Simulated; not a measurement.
# A series of single points on CuO

System: CuO (F-43m, 2 atoms in the cell).
Method: Kohn-Sham DFT of a periodic cell, BLYP, built-in PAW, no spin polarisation.

The 7 runs differ only in the geometry, by an even scaling of the cell at fixed fractional positions. The structure was built on a prototype by a generator; it need not be a known phase.

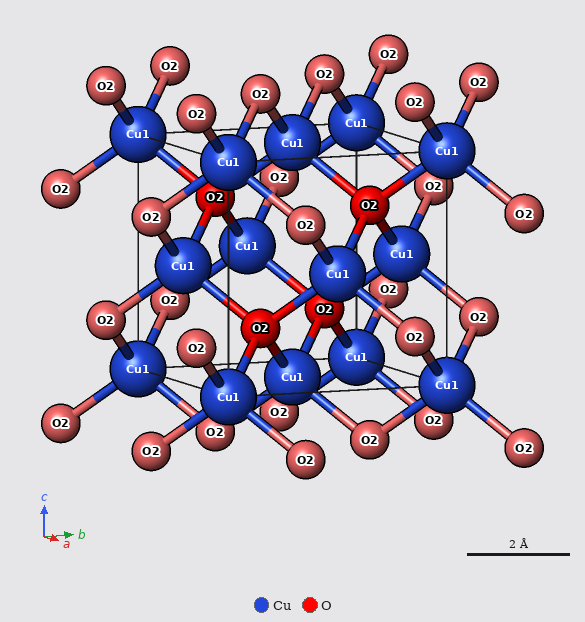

Figure 1. The structure of run 4 (ball-and-stick view of the cell 4 times as large as that of the calculation, set on its symmetry axes, seen slightly off an axis; neighbours outside the cell are drawn fainter; atoms are numbered from 1 in the order of the input).

**Input of run 4**
```yaml
crystal:
  lattice:
    - [0.0, 2.32725273, 2.32725273]
    - [2.32725273, 0.0, 2.32725273]
    - [2.32725273, 2.32725273, 0.0]
  atoms:
    - { symbol: Cu, position: [0.0, 0.0, 0.0] }
    - { symbol: O, position: [0.25, 0.25, 0.25] }
hamiltonian:
  xc: blyp
  pseudopotentials: { kind: paw }
kpoints:
  mp_grid: { grid: [10, 10, 10] }
scf:
  occupations: { method: fermi_dirac, width: 0.05 }
output:
  forces: true
  stress: true
  eigenvalues: true
```

Command:
```bash
dft run input.yaml --threads 2 --pin off --max-ram 5632MiB --backend cpu --events-out ev --progress --plain --runs-dir out
```

Run 6 differs from it as follows:
```diff
-    - [0.0, 2.32725273, 2.32725273]
-    - [2.32725273, 0.0, 2.32725273]
-    - [2.32725273, 2.32725273, 0.0]
+    - [0.0, 2.3578779885, 2.3578779885]
+    - [2.3578779885, 0.0, 2.3578779885]
+    - [2.3578779885, 2.3578779885, 0.0]
```

**Results, with one run withheld**

```csv
run,volume per atom (Å³),"free energy per atom, from the lowest run given (meV)",pressure (GPa)
1,11.848,0.87,1.95
2,12.100,0.00,−0.71
3,12.353,2.98,−3.07
4,12.605,9.55,−5.16
5,12.857,19.14,−7.03
6,13.109,?,?
7,13.361,46.43,−10.16
```

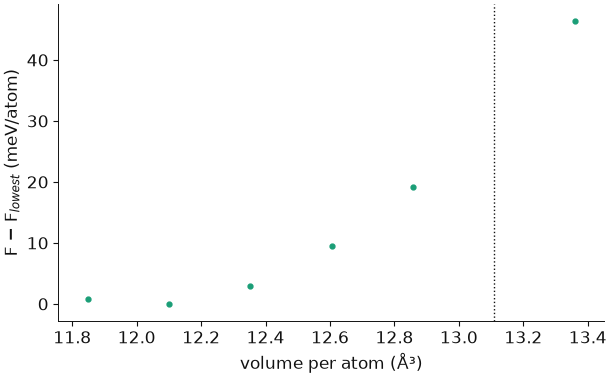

Figure 2. Free energy per atom of the runs given; the dotted line marks run 6.

Estimate the energy of run 6 from the others.

A cubic polynomial in V^(−2/3) (the Birch–Murnaghan form), fitted to the 6 runs given, misses them by at most 0.03 meV per atom. With x = V^(−2/3) − 0.18562 Å⁻², it reads F = 6.5319 − 2749.7 x + 2.7995e+05 x² + 3.2486e+05 x³ (meV per atom). At run 6 it gives 31.55 meV per atom, and the run itself gives 31.52. The slope of the fit gives a pressure −dF/dV of −8.70 GPa there, and the run prints −8.69 GPa. The fit has its minimum at 12.028 Å³ per atom, where V d²F/dV² gives 122 GPa: the bulk modulus at this level, since symmetry fixes the shape and the positions.

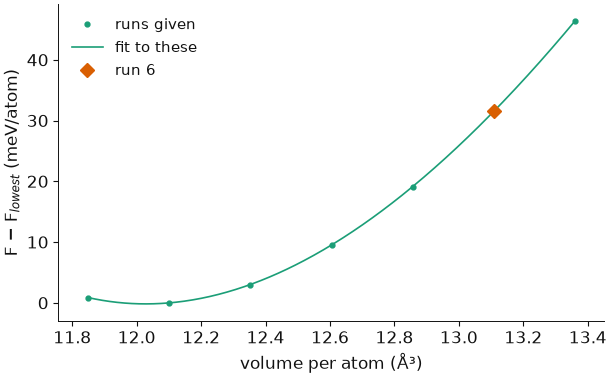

Figure 3. The fit and the withheld run.

**Output, shortened to warnings, some set-up lines, iterations and results (run 6)**
```
Basis set: ecut = 420 eV, 531 PW (Γ), exchange–correlation on 48×48×48 points (8 copies of the dense FFT grid, shifted against one another)
Symmetry: 24 space group operations
k-points: 47 of 1000 (time reversal used)
Initial density: superposition of atomic densities (neutral atoms: chi_scale 0, normalization atom), corrected by the library's trained network
[...]
SCF iter   1: F=—  HF=-7202.115592 eV  |F-HF|=—  |Δ(HF+E_count)|=         —  Δρ=1.96e-2  dr2=8.52e-2  ethr=1.77e-3  ⟨swp⟩=5.9  Hψ=3613  notcnv=0
SCF iter   2: F=—  HF=-7202.105643 eV  |F-HF|=—  |Δ(HF+E_count)|=   9.95e-3  Δρ=1.53e-2  dr2=3.52e-2  ethr=3.41e-4  ⟨swp⟩=2.6  Hψ=1736  notcnv=0
SCF iter   3: F=—  HF=-7202.100256 eV  |F-HF|=—  |Δ(HF+E_count)|=   5.39e-3  Δρ=5.68e-3  dr2=8.92e-3  ethr=1.41e-4  ⟨swp⟩=2.1  Hψ=1360  notcnv=0
SCF iter   4: F=—  HF=-7202.100681 eV  |F-HF|=—  |Δ(HF+E_count)|=   4.25e-4  Δρ=7.76e-3  dr2=1.24e-2  ethr=3.57e-5  ⟨swp⟩=2.3  Hψ=1279  notcnv=0
SCF iter   5: F=—  HF=-7202.098925 eV  |F-HF|=—  |Δ(HF+E_count)|=   1.76e-3  Δρ=2.97e-3  dr2=1.86e-3  ethr=3.57e-5  ⟨swp⟩=1.1  Hψ=807  notcnv=0
SCF iter   6: F=—  HF=-7202.098654 eV  |F-HF|=—  |Δ(HF+E_count)|=   2.71e-4  Δρ=2.19e-4  dr2=9.08e-6  ethr=7.46e-6  ⟨swp⟩=2.0  Hψ=1051  notcnv=0
SCF iter   7: F=—  HF=-7202.098671 eV  |F-HF|=—  |Δ(HF+E_count)|=   1.67e-5  Δρ=2.54e-5  dr2=6.71e-8  ethr=4.00e-10  ⟨swp⟩=4.4  Hψ=3831  notcnv=0
SCF iter   8: F=-7202.098671 eV  HF=-7202.098671 eV  |F-HF|=1.08e-9  |Δ(HF+E_count)|=   1.87e-7  Δρ=2.52e-6  dr2=1.31e-9  ethr=2.68e-10  ⟨swp⟩=2.0  Hψ=2536  notcnv=0
SCF 1 converged in 8 iterations: F = -7202.098671 eV  dr2 = 1.31e-9
SCF converged after 8 iterations
Free energy (F): -7202.098671 eV
Harris-Foulkes:  -7202.098671 eV  (|F-HF|=1.08e-9)
Internal energy: -7202.074190 eV  (E = F + TS)
E sigma→0 (E₀):  -7202.086431 eV
Entropy (-TS):   -0.024481 eV (-12.240 meV/atom)
Fermi energy:    7.979118 eV
--- Per-component energies (eV) ---
  E_band       = -509.480554
  E_kinetic    = 467.467864
  E_local      = -5384.124004  (includes V_loc(G=0)·N_el)
  E_nonlocal   = 435.574156
  E_hartree    = 2330.077415
  E_xc         = -158.458102
  E_vxc        = -202.538498  (∫ρ·V_xc dr)
  E_paw        = -1834.470901  (= ΣΔE_a)
  E_vpaw       = -486.018801  (= ΣTr[D̂ρ^β])
  E_aug_tail   = 0.002689  (compensation charges beyond the density's cutoff)
  E_ewald      = -3058.146531
  E_core_change = 0.003224  (= ΣΔE_core)
  E_smearing   = -0.024481  (= −TS)
  E_closure    = 0.000000  (closes the sum)
  Σ components = -7202.098671   (vs F -7202.098671, Δ=0.00e0)
--- Forces (eV/Å), atoms counted from 1 ---
  atom   1  Cu     0.00000000    -0.00000000    -0.00000000
  atom   2  O      0.00000000    -0.00000000    -0.00000000
  max |Σ_I F_I| component: 1.16e-16 eV/Å
--- Stress (GPa, compression-positive) ---
       -8.689663      -0.000000      -0.000000
       -0.000000      -8.689663       0.000000
       -0.000000       0.000000      -8.689663
  P = ⅓ Tr σ = -8.6897 GPa (-86.897 kbar)
```

Notes: Points of doubt noted for this run: forces on files of another functional. The run has no spin polarisation, so a magnetic state may lie lower.

Timing: 7 timed runs behind this (BLYP single point; inputs of 2 atoms) took 1.3 s of wall time each, on 2 threads of Arm Neoverse V1. The hosts were shared, so the times are rough. The program was a development build.
